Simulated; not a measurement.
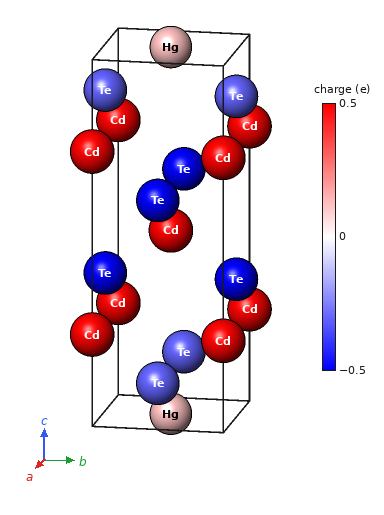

An orthographic spheres-only view of the structure, slightly off an axis. Thin lines show the simulation cell, with boundary atoms drawn in all their periodic places. The atoms of this Cd3HgTe4 cell are coloured by their Bader charge.

Calculation details: unnamed code, DFT PBEsol, scalar-relativistic, plane waves, PAW; plane waves up to 420 eV, an 8×8×4 k-point grid, Gaussian smearing of 0.01 eV, no spin polarisation.

### What do the colours say about charge transfer?

Most positive: Cd; most negative: Te. Charges: about Cd +0.5 e; Hg +0.1 e; Te -0.5 to -0.3 e.

It goes back to a structure type filled with these elements by a generator (whether the compound takes this form wasn't checked). Earlier steps of the study, as a rule a relaxation of our own, may have changed the cell and positions, so they can lie some per cent off the listed ones. A calculation with the program used it as input.

Time and hardware: a run of the PBEsol single point behind this (8 atoms in its input) took 70 s of wall time on 4 threads of Intel Xeon 6975P-C (Granite Rapids), with a peak memory of 2.4 GiB. The host was shared with other jobs. The program was a development build.
